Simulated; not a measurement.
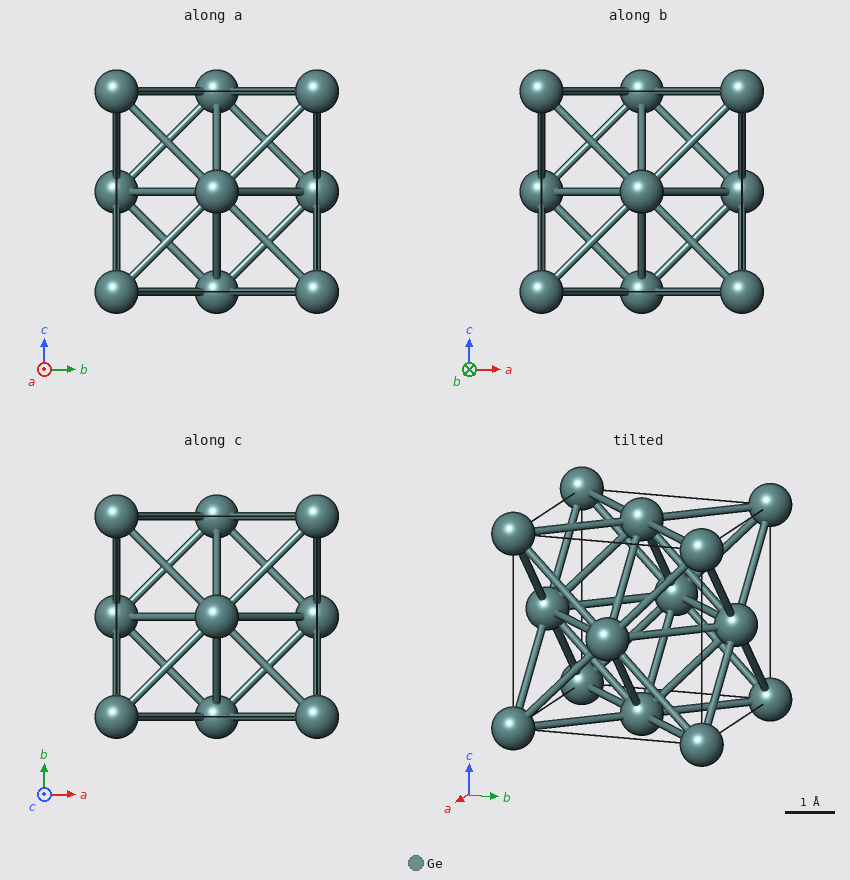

View along the a axis, along the b axis, along the c axis and slightly off an axis, drawn as a ball-and-stick model. One conventional unit cell is framed, with atoms on its boundary repeated.

Lattice parameters: a = 4.107 Å, b = 4.107 Å, c = 4.107 Å, α = 90.00°, β = 90.00°, γ = 90.00°.

**Transcribe the picture into a table of Wyckoff sites.**

Space group Fm-3m (No. 225).
```
atom  site       x       y       z
  Ge    4a  0.0000  0.0000  0.0000
```

The structure is a generated cell, made by putting these elements into a known structure type (the compound may or may not exist in this form); no relaxation was done. The program was used for an electronic-structure calculation on it.

At this level of theory the cell isn't at rest (compressed, at 8 GPa), so its distances can differ from those at equilibrium, the more so the softer the solid.

The run behind this took 3.7 s on one thread (processor not recorded). The program was a development build.
